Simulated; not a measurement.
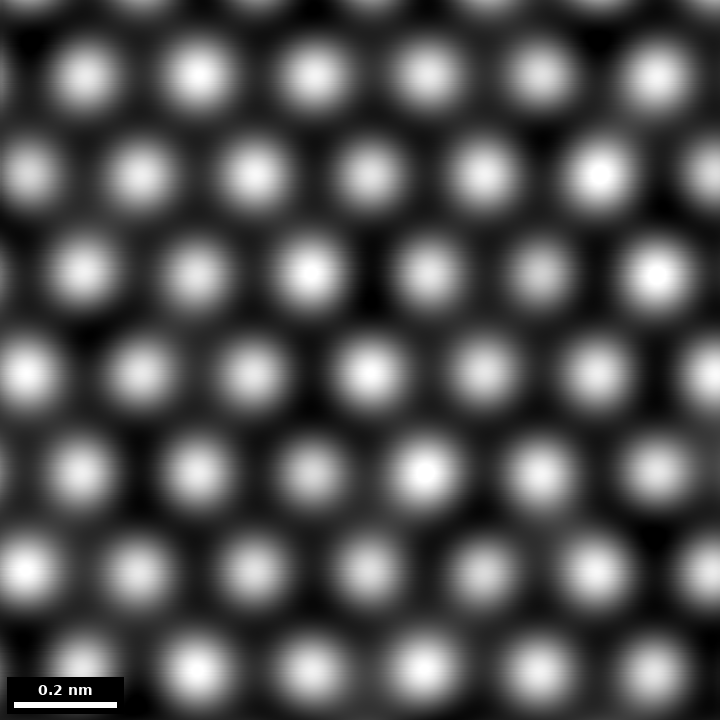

HAADF-like image of ThN (F-43m, No. 216). Simulated incoherent Z contrast: every atom adds Z^1.7 spread by a probe of 1.20 Å full width; channelling and multiple scattering are left out. A slight drift and the speckle of an amorphous layer were added. Model: the input geometry of a calculation; the starting structure was generated, so it need not be a known form of this composition.

```cif
data_structure
_symmetry_space_group_name_H-M 'P 1'
_symmetry_Int_Tables_number 1
_cell_length_a 5.4614
_cell_length_b 5.4614
_cell_length_c 5.4614
_cell_angle_alpha 90.000
_cell_angle_beta 90.000
_cell_angle_gamma 90.000
_cell_volume 162.90
loop_
_atom_site_label
_atom_site_type_symbol
_atom_site_fract_x
_atom_site_fract_y
_atom_site_fract_z
_atom_site_occupancy
Th1 Th 0.00000 0.00000 0.00000 1
N1 N 0.25000 0.25000 0.75000 1
Th2 Th 0.00000 0.50000 0.50000 1
N2 N 0.25000 0.75000 0.25000 1
Th3 Th 0.50000 0.00000 0.50000 1
N3 N 0.75000 0.25000 0.25000 1
Th4 Th 0.50000 0.50000 0.00000 1
N4 N 0.75000 0.75000 0.75000 1
```

> Which beam direction gives this image, [001], [211], [111] or [221]? (Directions equivalent by symmetry count as one.)

[111]. The projected cells are 2.73 × 2.73 Å, 90° for [001]; 1.93 × 3.15 Å, 90° for [211]; 2.23 × 2.23 Å, 120° for [111]; 1.29 × 2.04 Å, 108° for [221], and the image repeats as the [111] one does.

Run time: the LDA single point behind this (2 atoms in its input) took 7.1 s on 4 threads of Arm Neoverse N1, with a peak memory of 0.36 GiB. Launch command: `dft run input.yaml --threads 4 --pin off --max-ram 4096MiB --backend cpu --events-out ev --progress --plain --runs-dir out`. The host was shared, so the time is rough. The program was a development build.
